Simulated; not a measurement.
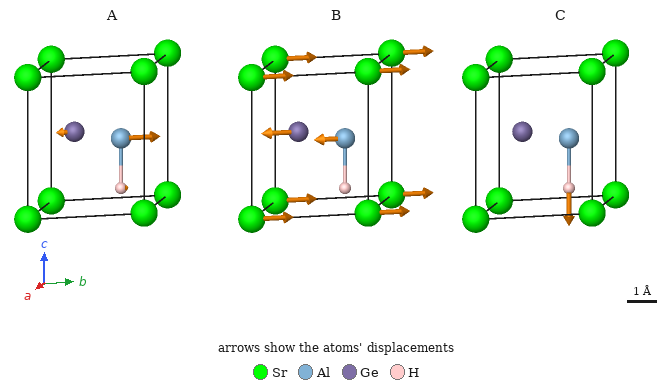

Three optical modes of crystalline SrAlGeH (a generated structure) at the zone centre, in no order (one member of each degenerate set). The orange arrows give the relative displacements of the atoms. The picture is a ball-and-stick view of the cell of the calculation, seen slightly off an axis. Only the shorter bonds are drawn.

Computed with an electronic-structure code, DFT PBE, scalar-relativistic, plane waves, PAW. Set-up: plane-wave cutoff 420 eV; k-point mesh 6 × 6 × 6; occupations fixed; no spin polarisation.

Frequencies are those without the non-analytic (LO–TO) term.

Rank the modes by frequency, softest first.

Answer. B (121 cm⁻¹), A (336 cm⁻¹), C (1228 cm⁻¹). B, E: The H atoms hardly move; the Sr sublattice moves against the Ge and Al sublattices, along b; the kinetic energy is shared as Sr 53 %, Ge 38 %, Al 9 %. A, E: The Sr atoms hardly move; the Al and H sublattices move against the Ge sublattice, along b; the kinetic energy is shared as Al 77 %, Ge 23 %. C, A₁: The Sr and Ge atoms stay at rest; the Al atoms hardly move; the H sublattice moves as a whole against them, along c; it stretches the shortest Al–H bonds (1.75 Å); the kinetic energy is shared as H 97 %, Al 3 %.

Run time: the PBE phonon run behind this took 12 min of wall time on one thread of Intel Xeon at 2.7 GHz, with a peak memory of 2.2 GiB. Command: `dft run input.yaml --threads 1 --pin off --max-ram 2560MiB --backend cpu --events-out ev --progress --plain --runs-dir out`. The host was shared with other jobs. The program was a development build.
